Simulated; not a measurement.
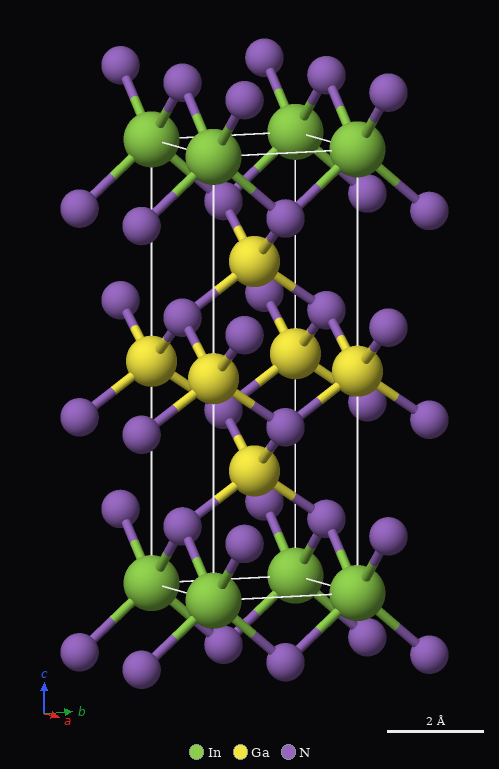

Ball-and-stick model, viewed slightly off an axis. The edges of the simulation cell are marked. A few atoms beyond the faces are included.

```yaml
crystal:
  lattice:
    - [3.29411, 0.00000, 0.00000]
    - [0.00000, 3.29411, 0.00000]
    - [0.00000, 0.00000, 9.39751]
  atoms:
    - { symbol: In, position: [0.00000, 0.00000, 0.00000] }
    - { symbol: Ga, position: [0.50000, 0.50000, 0.26405] }
    - { symbol: Ga, position: [0.00000, 0.00000, 0.50000] }
    - { symbol: Ga, position: [0.50000, 0.50000, 0.73594] }
    - { symbol: N, position: [0.50000, 0.00000, 0.14743] }
    - { symbol: N, position: [0.00000, 0.50000, 0.38215] }
    - { symbol: N, position: [0.50000, 0.00000, 0.61785] }
    - { symbol: N, position: [0.00000, 0.50000, 0.85257] }
```

Calculation details: DFT PBE, scalar-relativistic, plane waves, PAW; a kinetic-energy cutoff of 420 eV, 8×8×4 k-points, Gaussian smearing of 0.02 eV, no spin polarisation.

### What charge does Bader's analysis assign to each element?

In +1.43 e; Ga +1.53 e; N -1.53 to -1.49 e.

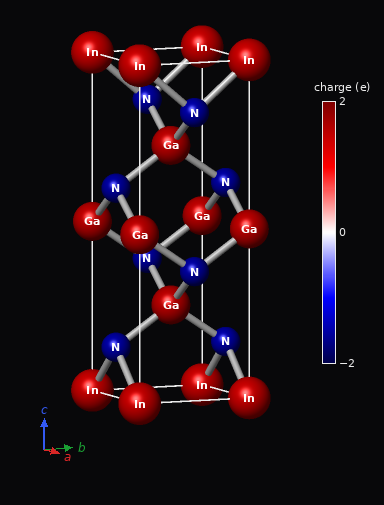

The atoms coloured by those charges.

Origin of the cell: a structure type filled with these elements by a generator (whether the compound takes this form wasn't checked). Earlier steps of the study, as a rule a relaxation of our own, may have changed the cell and positions, so they can lie some per cent off the listed ones. It was run through an electronic-structure code as a DFT input.

Cost: the PBE single point behind this (8 atoms in its input) took 27 s on 4 threads of Intel Xeon 6975P-C (Granite Rapids), with a peak memory of 0.8 GiB. Launch command: `dft run input.yaml --threads 4 --pin off --max-ram 8192MiB --backend cpu --events-out ev --progress --plain --runs-dir out`. The host was shared with other jobs. The program was a development build.
